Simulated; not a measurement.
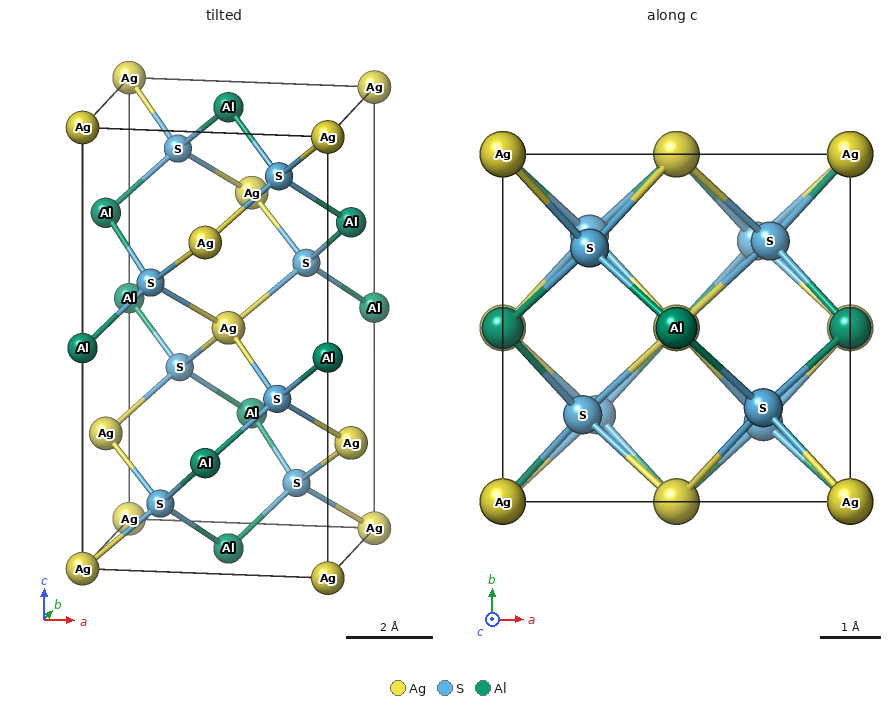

View slightly off an axis and along the c axis, drawn as a ball-and-stick model. The lines enclose the conventional unit cell; boundary atoms appear with their images. Cell: a = 5.81 Å, b = 5.81 Å, c = 10.49 Å, α = 90.00°, β = 90.00°, γ = 90.00°.

The model is a generated cell, made by putting these elements into a known structure type (the compound may or may not exist in this form); its atoms and cell weren't optimised. A calculation with the program used it as input.

### Give a description of the structure.

The structure is one of AlAgS₂. Space group I-42d (No. 122), lattice body-centred tetragonal. This arrangement goes by the name chalcopyrite. There are 16 atoms in the cell: 4 Al, 4 Ag, 8 S. Each Ag is bonded to four S in a distorted tetrahedral arrangement at about 2.5 Å. S bonds to two Ag and two Al in a distorted tetrahedral arrangement (about 2.5 Å to Ag, 2.4 Å to Al). Each Al has four S in a tetrahedral arrangement at about 2.4 Å. The bonds build a three-dimensional framework.

Setup: unnamed code, DFT, PAW plane waves, PBE; an energy cutoff of 420 eV, k-points about 0.25 Å⁻¹ apart, cold smearing of 0.19 eV, no spin polarisation.

### Does it come out as a metal, or with a gap?

A semiconductor at this level, with a gap of 1.32 eV on the k-mesh.

### What does a Bader analysis give?

Al +2.18 e; Ag +0.39 e; S -1.28 e.

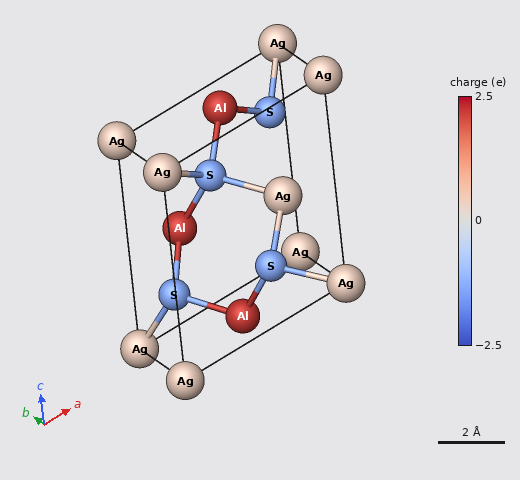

The atoms coloured by those charges. The run's cell of 8 atoms is drawn, so axes and origin can differ from the first picture.

### Has the structure come to rest?

No. The largest force is 1.28 eV/Å, on S. The pressure is -2.4 GPa, so the cell would contract.

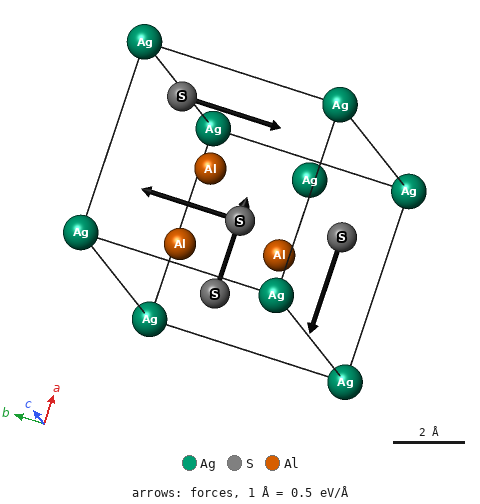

The forces as arrows. The run's cell of 8 atoms is drawn, so axes and origin can differ from the first picture.

Time and hardware: the run behind this (8 atoms in its input) took 1.9 min (wall time) on one thread (processor not recorded). The program was a development build.
